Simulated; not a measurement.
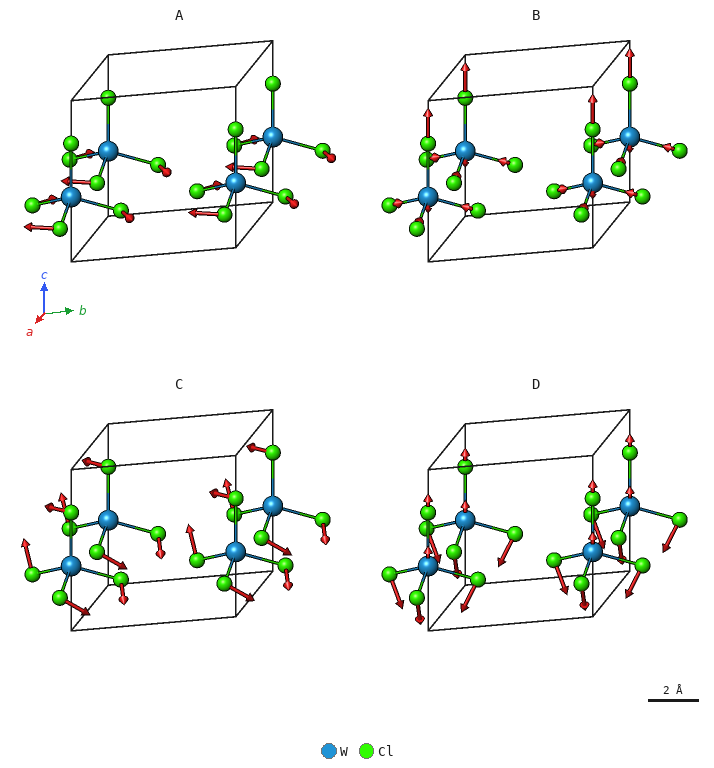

Four optical modes of a crystal of WCl₄ (a generated structure) at the zone centre, in no order (one member of each degenerate set). Displacements are drawn as red arrows; their common scale and sign are arbitrary. A ball-and-stick model of the cell of the calculation, seen slightly off an axis.

The calculation used DFT PBE, scalar-relativistic, plane waves, PAW. (plane-wave cutoff 420 eV; k-point mesh 6 × 6 × 6; occupations fermi dirac; smearing width 0.15 eV; no spin polarisation)

The frequencies depend somewhat on the k-mesh and the smearing.

Question: Order them from the lowest to the highest frequency (imaginary ones first).

Answer: A (15 cm⁻¹), C (67 cm⁻¹), D (91 cm⁻¹), B (398 cm⁻¹). A, A₂: The W and Cl (1a) atoms stay at rest; atoms of one kind move against one another, with no net shift of their sublattice; the Cl–W bond lengths don't change to first order, so for these it is a bending, tilting or sliding motion. C, E: The W atoms hardly move; the Cl–W bond lengths don't change to first order, so for these it is a bending, tilting or sliding motion. D, A₁: The Cl–W bond lengths don't change to first order, so for these it is a bending, tilting or sliding motion; the kinetic energy is shared as Cl 77 %, W 23 %. B, A₁: Of the bonds it mainly stretches Cl–W, some lengthening while others shorten; the kinetic energy is shared as Cl 79 %, W 21 %. The crystal is metallic in this run.

Cost: the PBE phonon run behind this needed 3.7 min on one thread of Intel Xeon 6975P-C (Granite Rapids), with a peak memory of 1.7 GiB. The command was `dft run input.yaml --threads 1 --pin off --max-ram 2560MiB --backend cpu --events-out ev --progress --plain --runs-dir out`. The host was shared with other jobs. The program was a development build.
